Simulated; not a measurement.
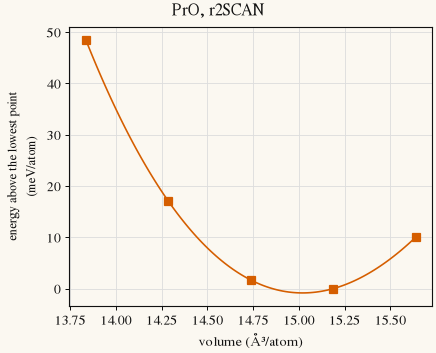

The picture above shows the energy above the lowest point against volume for PrO, space group Fm-3m (No. 225) (one of a set of cubic test structures, which need not be the stable phase).

How it was computed, with a development build: equation of state of a cubic crystal from periodic Kohn-Sham density functional theory without spin, third-order Birch-Murnaghan fit to the free energies; pressure corrected for the finite basis. Level: r2SCAN.

structure type rock salt; atoms in cell 2; space group number 225; lattice centring face-centred primitive; k mesh 12×12×12; occupation method Fermi–Dirac; occupation width 0.1 eV; wave cutoff 1050 eV; datasets hand-made PAW; density tolerance 1e−09 eV; bands 19; density cutoff ratio 8; search for lower states default; xc grid level 2.

From this curve and the settings, what does the calculation give for the pressure at the same points?

The pressure falls from 14.3 GPa at volume 13.84 Å³/atom to −5.4 GPa at 15.64 Å³/atom, and changes sign near 15.03 Å³/atom.

```
volume (Å³/atom)  pressure (GPa)
           13.84            14.3
           14.29             8.2
           14.74             2.9
           15.19            -1.6
           15.64            -5.4
```

Note: open f shell treated without spin; open f shell, state may not be the lowest.
